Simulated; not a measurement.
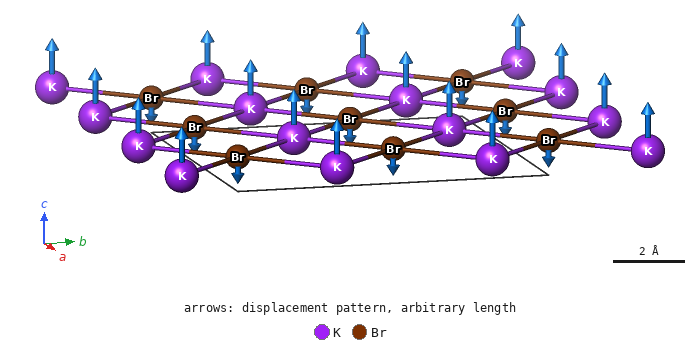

Lattice vibrations of a free-standing layer of KBr (a generated structure), space group P4/mmm (No. 123), at the zone centre. The optical levels lie at 76, 129 (×2) cm⁻¹. One mode is drawn. The blue arrows are the displacements of the atoms (eigenvector over the root of the mass), of arbitrary overall length and sign. A ball-and-stick model of the 2 × 2 repeat of the cell, outlined in the plane, without the vacuum, seen slightly off an axis.

All numbers below come from DFT PBE, scalar-relativistic, plane waves, PAW. Settings: plane-wave cutoff 420 eV; k-point mesh 6 × 6 × 1; occupations fixed; no spin polarisation.

Frequencies are those without the non-analytic (LO–TO) term.

Q: Which of these frequencies is the drawn mode's?

A: The level at 76 cm⁻¹. This is the A₂u mode, the lowest optical level, infrared-active by symmetry. The K sublattice moves against the Br sublattice, along c of the drawn cell; the Br–K bond lengths don't change to first order, so for these it is a bending, tilting or sliding motion; the kinetic energy is shared as K 67 %, Br 33 %.

Cost: the PBE phonon run behind this took 3.6 min on one thread of Intel Xeon at 2.6 GHz (Ice Lake), with a peak memory of 1.3 GiB. Command: `dft run input.yaml --threads 1 --pin off --max-ram 2048MiB --backend cpu --events-out ev --progress --plain --runs-dir out`. The host was shared, so the time is rough. The program was a development build.
